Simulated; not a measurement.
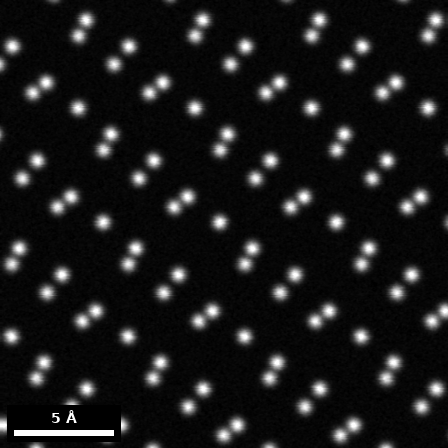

HAADF-like image of CdIn₂Te₄ (I-4, No. 82) along [111]. Simulated incoherent Z contrast: every atom adds Z^1.6 spread by a probe of 0.50 Å full width; channelling and multiple scattering are left out. The display is stretched by a gamma of 0.8; percentages refer to the linear signal. Shot noise and a slight drift were added. Structure used: the geometry relaxed with DFT, PAW plane waves, pbe; the starting structure was generated, so it need not be a known form of this composition.

Q: What can be read from this image?

A: The projected structure repeats with a cell of 5.84 × 5.84 Å, 102°; columns of different content but nearly equal brightness can make the image look more symmetric. The brightest columns (by a small margin) hold 1 Te per repeat; in falling brightness follow 1 In (about 90 %), 1 Cd (about 85 %). Brightness is counted from the darkest point of the image. The closest visible columns (Te and In) are 0.84 Å apart in projection. Along the beam the structure repeats every 7.80 Å (by the cell; the image doesn't show it).

Cost: the run behind this (7 atoms in its input) needed 2.2 min of wall time on 2 threads (processor not recorded). Launch command: `dft run input.yaml --threads 2 --pin off --max-ram 3584MiB --backend cpu --events-out ev --progress --plain --runs-dir out`. The program was a development build.
